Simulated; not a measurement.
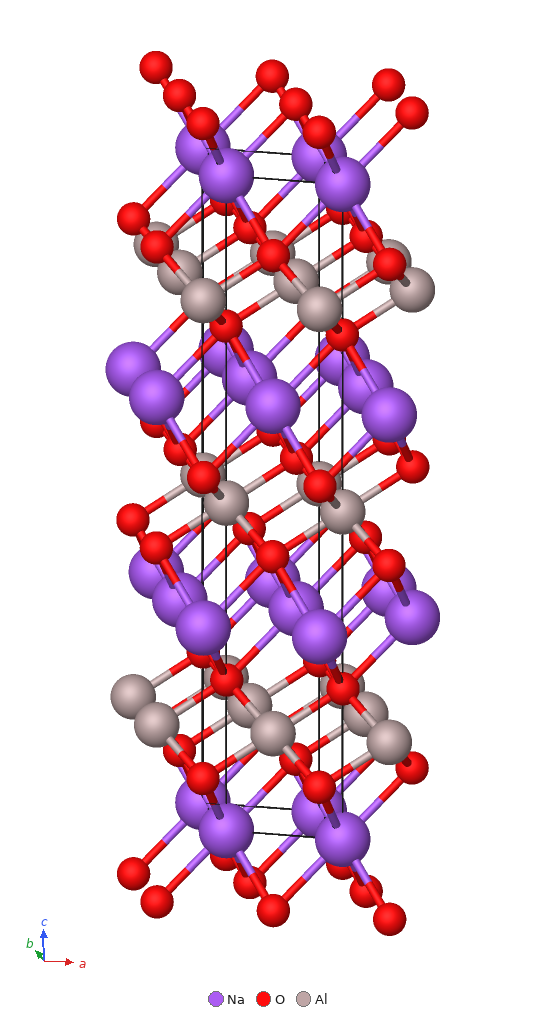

View slightly off an axis, drawn as a ball-and-stick model. The wireframe shows the drawn cell (a repeat of the simulation cell). The bonded neighbours beyond the faces are included.

NaAlO2, a = 2.866 Å, b = 2.830 Å, c = 15.841 Å, α = 90.00°, β = 90.00°, γ = 118.78°. Strictly the space group is P-1 (No. 2, within 0.01 Å). It is a distorted form of a rhombohedral (trigonal R) structure, space group R-3m (No. 166) within 0.25 Å: α-NaFeO₂ type. Provenance: a structure type filled with these elements by a generator (whether the compound takes this form wasn't checked). The cell was then strained or its atoms displaced on purpose. It was the input of a calculation with the program.

This one geometry was computed with an electronic-structure code (DFT, plane waves, PAW) at three levels of theory: HSE06, r2SCAN and PBE. It was relaxed with r2SCAN and then strained.

Question: Which level gives the highest pressure at this volume, and what does that say about its equilibrium volume?

Answer: Highest: PBE (6.3 GPa), which points to the largest equilibrium volume. Lowest, with the smallest volume: HSE06 (0.0 GPa) and r2SCAN (0.1 GPa). Levels within 0.5 GPa of each other can't be told apart.

Question: How does the band gap change with the level of theory?

Answer: PBE: a gap of 5.06 eV, direct; r2SCAN: a gap of 5.86 eV, direct; HSE06: a gap of 6.81 eV, direct.

Question: Collect the results in a table.

Answer:
| level | cutoff (eV) | k-mesh of the run's cell | gap (eV) | pressure (GPa) |
| --- | --- | --- | --- | --- |
| HSE06 | 420 | 8×8×8 | 6.81 | 0.0 |
| r2SCAN | 500 | 10×10×10 | 5.86 | 0.1 |
| PBE | 420 | 10×10×10 | 5.06 | 6.3 |

Gaps are taken on the k-mesh, the band path or extra points of each run.

Wall time of the runs with 4 atoms in the input: PBE single point, 2.2 s; r2SCAN single point, 6.2 s; HSE06 single point, 78 s. They ran on 4 threads of AMD EPYC 9R45 (Zen 5). Launch command: `dft run input.yaml --threads 4 --pin off --max-ram 3686MiB --backend cpu --events-out ev --progress --plain --runs-dir out`. The times give a sense of scale, and aren't a controlled comparison. The hosts were shared with other jobs. The program was a development build.
